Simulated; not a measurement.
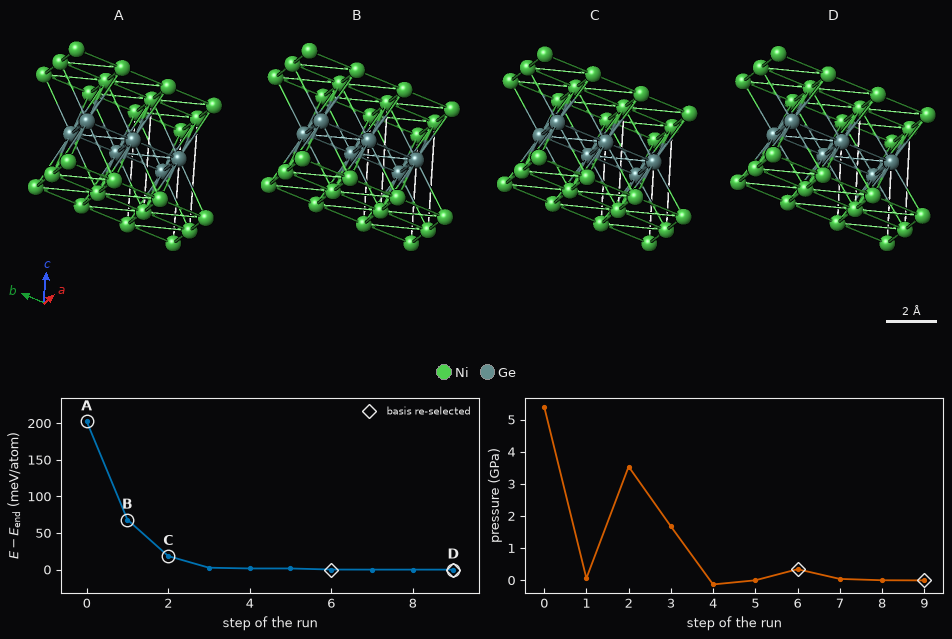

Frames of a relaxation of crystalline NiGe (built on the CuPt (L1_1) type), marked on the history of the run. The picture is a ball-and-stick view of the reduced cell, repeated 2 × 3 × 1 with one cell outlined, seen from a free direction. Lengths and directions refer to the drawn axes.

Level of theory: DFT PBE, scalar-relativistic, plane waves, PAW.

Input file:
```yaml
crystal:
  lattice:
    - [1.8648897864, 1.8648897864, 3.7297795728]
    - [1.8648897864, 3.7297795728, 1.8648897864]
    - [3.7297795728, 1.8648897864, 1.8648897864]
  atoms:
    - { symbol: Ni, position: [0.0, 0.0, 0.0] }
    - { symbol: Ge, position: [0.5, 0.5, 0.5] }
basis:
  ecutwfc: 420
kpoints:
  mp_grid: { grid: [18, 18, 18] }
hamiltonian:
  xc: pbe
scf:
  occupations: { method: gaussian, width: 0.1 }
output:
  forces: true
  stress: true
  eigenvalues: true
relax:
  adjacent_minimum: "off"
  f_tol: 0.01
  max_steps: 80
  cell: { stress_tol: 0.05 }
```

Run as
```bash
dft run input.yaml --threads 1 --pin off --max-ram 2560MiB --backend cpu --events-out ev --progress --plain --runs-dir out
```

> Describe the path.

The atoms keep their places relative to the cell (all moves are under 0.005 Å). The drawn cell changes as follows: a = b 2.637 → 2.863 Å (+8.6 %), c 4.568 → 4.124 Å (−9.7 %), α 73.2° → 69.7°, β 73.2° → 69.7°; the volume changes by +3.4 %. Some distances before and after: Ni1–Ni1 2.637 → 2.863 Å, Ge2–Ge2 2.637 → 2.863 Å, Ni1–Ge2 2.637 → 2.510 Å. The space group stays R-3m (No. 166). Over 7 accepted moves (9 points after the start) the energy falls by 202 meV per atom. All forces vanish by symmetry, so only the cell relaxes. The pressure goes from 5.40 to 0.00 GPa. At 2 points the geometry stayed and the basis and grid were re-selected for the new cell (energy shift of 1.5 meV per atom at most each time). The run took 2.7 min on 1 thread of Intel(R) Xeon(R) Processor @ 2.70GHz, on a shared host, peak memory 0.6 GiB. Energy changes below include the shifts from bases selected anew. From step 0 to 1: volume +2.3 %, energy −134 meV per atom. From step 1 to 2: volume −2.4 %, energy −49.6 meV per atom. From step 2 to 9: volume +3.5 %, energy −18.6 meV per atom.
